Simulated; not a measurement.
**Run report: Tl6Br7, band-structure calculation (part 1 of 3)**

System: Tl6Br7 (slab, 13 atoms in the cell).
Method: DFT PBE, spin-orbit coupling, plane waves, PAW.

It belongs to a series of runs on one base structure; here: bands of the relaxed slab with spin-orbit coupling.

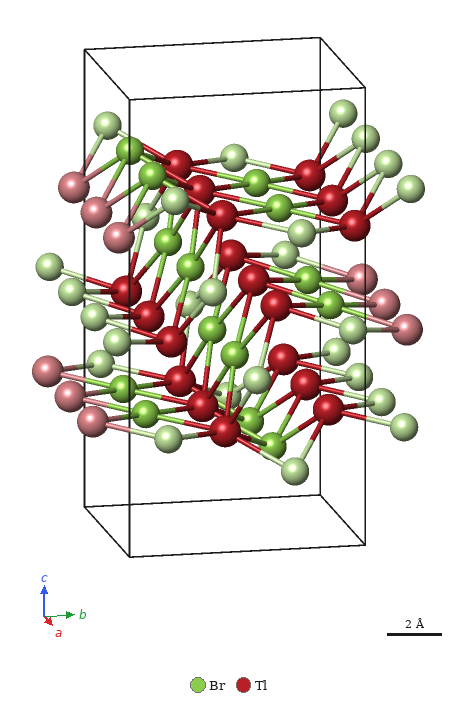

**Figure 1.** The input geometry (ball-and-stick view of the 2 × 1 repeat of the cell, with the vacuum cut short, seen slightly off an axis; neighbours outside the cell are drawn fainter). An atom can appear more than once, as a periodic image.

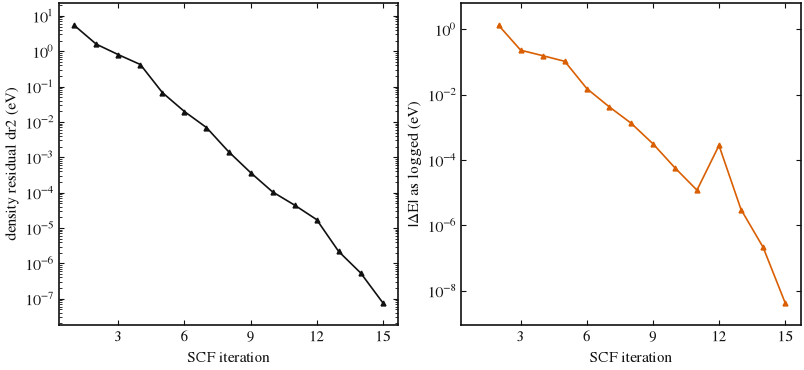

**Figure 2.** Convergence of the self-consistent field: density residual dr2 and size of the energy change against the SCF iteration. The residual falls at every step.

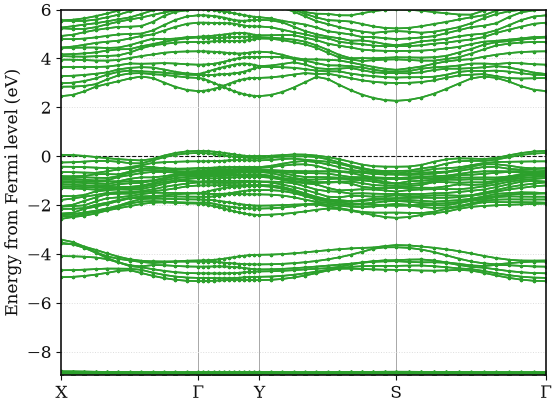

**Figure 3.** Band structure along X–Γ–Y–S–Γ, with energies from the Fermi level. Bands cross the Fermi level: a metal at this level of theory.

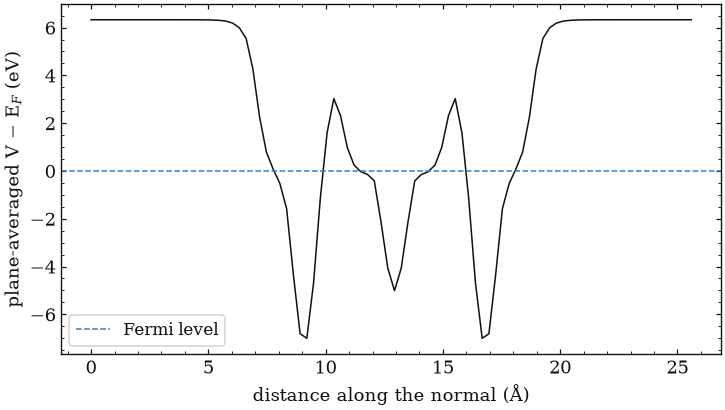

**Figure 4.** Plane average of the electrostatic potential energy of an electron across the cell, from the Fermi level. The vacuum level lies 6.33 eV above the Fermi level.

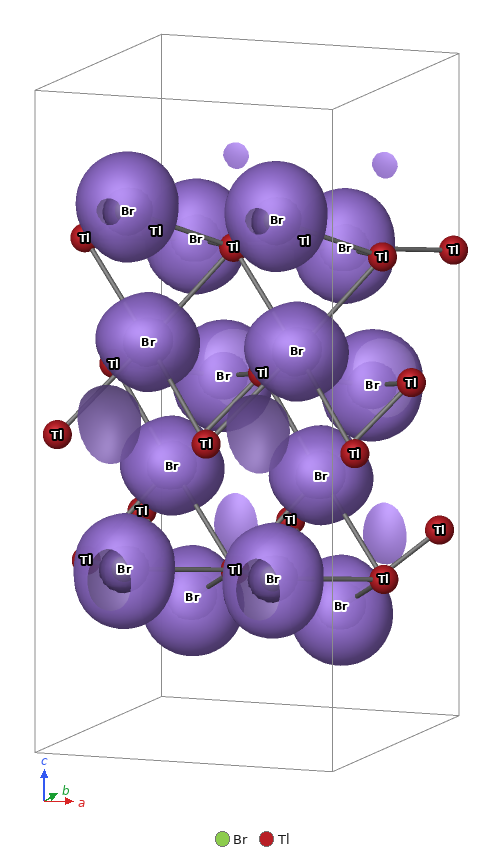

**Figure 5.** Isosurface of the electron localisation function at 0.7 (purple), seen slightly off an axis. Core shells and regions of very low density are left out. Sticks mark near contacts. Profiles from the grid: Tl–Br (3.21 Å): the ELF peaks at about 0.85 in the valence shell of Br, 0.9 Å from its nucleus, and drops to about 0.15 between the two atoms (no shared pair; the contact is polar). Tl–Br (3.25 Å): the ELF peaks at about 0.90 in the valence shell of Br, 0.9 Å from its nucleus, and drops to about 0.15 between the two atoms; a polar contact without a shared pair, in a metal. The plotted fields are those of the smooth pseudo-waves, so they aren't physical inside the PAW spheres.

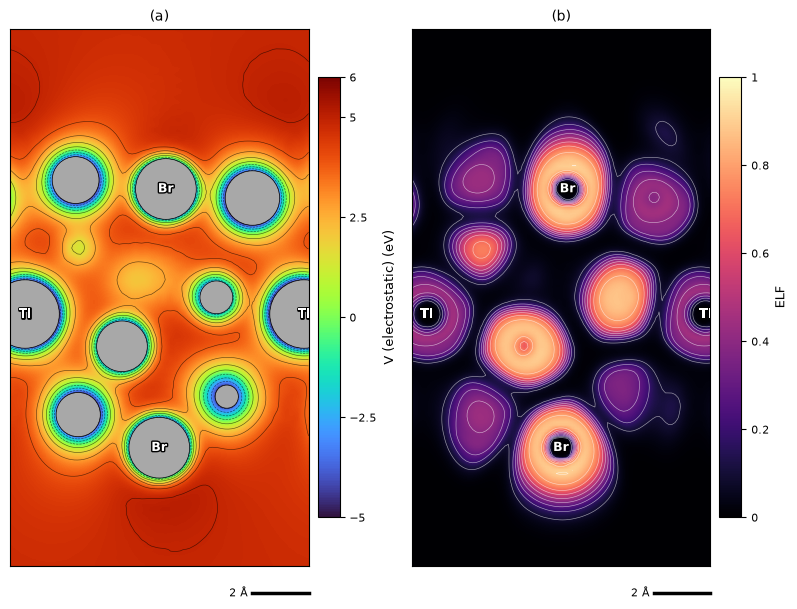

**Figure 6.** (a) electrostatic potential (local pseudopotential plus Hartree) felt by an electron; (b) ELF on the (11̄0) plane of the calculation cell, a cut from vacuum to vacuum. Grey discs, where drawn, cover atomic cores. The section cuts through Br and Tl sites.

The input that produced these results follows, with the program's output.

**Input file**
```yaml
crystal:
  lattice:
    - [4.0528300072, 0.0, 0.0]
    - [0.0, 9.0624033975, 0.0]
    - [0.0, 0.0, 25.8748840769]
  atoms:
    - { symbol: Br, position: [0.5, 0.6544030019, 0.2931349078] }
    - { symbol: Tl, position: [0.0, 0.4055840576, 0.3387019196] }
    - { symbol: Br, position: [0.5, 0.1170636508, 0.3510044569] }
    - { symbol: Tl, position: [0.0, 0.8447465092, 0.3633966134] }
    - { symbol: Br, position: [0.5, 0.4938897041, 0.4326157633] }
    - { symbol: Tl, position: [0.0, 0.1770325946, 0.4770241432] }
    - { symbol: Br, position: [0.5, 0.9000041534, 0.5000057841] }
    - { symbol: Tl, position: [0.0, 0.6229633304, 0.5229746621] }
    - { symbol: Br, position: [0.5, 0.3061288192, 0.5673813917] }
    - { symbol: Tl, position: [0.0, -0.044758491, 0.6366010216] }
    - { symbol: Br, position: [0.5, 0.6829309953, 0.6490021977] }
    - { symbol: Tl, position: [0.0, 0.3944124715, 0.6612963519] }
    - { symbol: Br, position: [0.5, 0.1455992029, 0.7068607868] }
basis:
  ecutwfc: 420
kpoints:
  mp_grid: { grid: [7, 3, 1] }
  band_path:
    path: [[0.5, 0, 0], [0, 0, 0], [0, 0.5, 0], [0.5, 0.5, 0], [0, 0, 0]]
    npoints: 12
hamiltonian:
  xc: pbe
scf:
  occupations: { method: gaussian, width: 0.05 }
  n_extra_bands: 64
output:
  forces: true
  eigenvalues: true
  populations: true
  fatbands: true
  write_density: true
  write_potential: true
  elf: true
  volumetric_format: npy
magnetization:
  noncollinear: true
  spin_orbit: true
efield:
  axis: 3
  dipole_correction: true
  ramp_width: 0.04
```

Command:
```bash
dft run input.yaml --threads 4 --pin off --max-ram 10240MiB --backend cpu --events-out ev --progress --plain --runs-dir out
```

**What the program printed**
```
scf.n_extra_bands = 64 over 127 filled bands (N_el = 127.0): the run solves 191 bands
Engine: dft, aarch64-unknown-linux-gnu
Pseudopotentials: kind: paw_fr
Pseudopotential: Br, paw_fr, valence charge 7, recommended cutoff 420 eV (normal), Br.paw#standard-fr
Pseudopotential: Tl, paw_fr, valence charge 13, recommended cutoff 420 eV (normal), Tl.paw#standard-fr
Functional definition: PBE
  parameter kappa = 0.804
  parameter beta = 0.06672455060314922
  exchange = pbe_x(kappa = kappa, mu = beta*pi^2/3)
  correlation = pbe_c(beta = beta)
non-collinear run that drives no moment, with spin-orbit: no starting moment large enough to seed its density (crystal.atoms[].spin), no starting occupations that ask for one, no magnetisation constraint and no magnetic field, so the semilocal B_xc is pinned to zero
Crystal: 13 atoms, lattice volume = 950.343 Å³
Basis set: ecut = 420 eV, 18605 PW (Γ), exchange–correlation on 60×128×360 points (8 copies of the dense FFT grid, shifted against one another)
Bands: 191, of which v1, the nominal top of the filled ones, is band 127 counted from 1 (126 counted from 0)
Symmetry: 2 space group operations + 2 with time reversal
Space group: Pm (ITA 6), of the structure as read, at distance tolerance 9.8e-5 Å
k-points: 8 of 21 (time reversal used)
Projection manifold: j_resolved (fully-relativistic pseudo-atomic orbitals)
Non-local potential: Br, projectors of the file, l = 0: 2, l = 1: 4, l = 2: 4
Non-local potential: Tl, projectors of the file, l = 0: 2, l = 1: 4, l = 2: 4, l = 3: 2
PAW form: soft (Blöchl's): semilocal exchange-correlation on the pseudo side does not see the compensation charge
PAW one-centre angular grid: Br, 110 points (default); XC on 64 Gauss nodes
PAW one-centre angular grid: Tl, 590 points (default); XC on 64 Gauss nodes
Initial density: superposition of atomic densities (neutral atoms: chi_scale 0, normalization atom)
Initial wavefunctions: pseudopotential atomic-orbital guess
Functional: x = pbe(κ = 0.804, μ = 0.2195149727645171), c = pbe(β = 0.06672455060314922)
```

Timing: the PBE single point with spin-orbit coupling behind this (13 atoms in its input) took 35 min of wall time on 4 threads of Arm Neoverse V2, with a peak memory of 9 GiB. The host was shared with other jobs. The program was a development build.
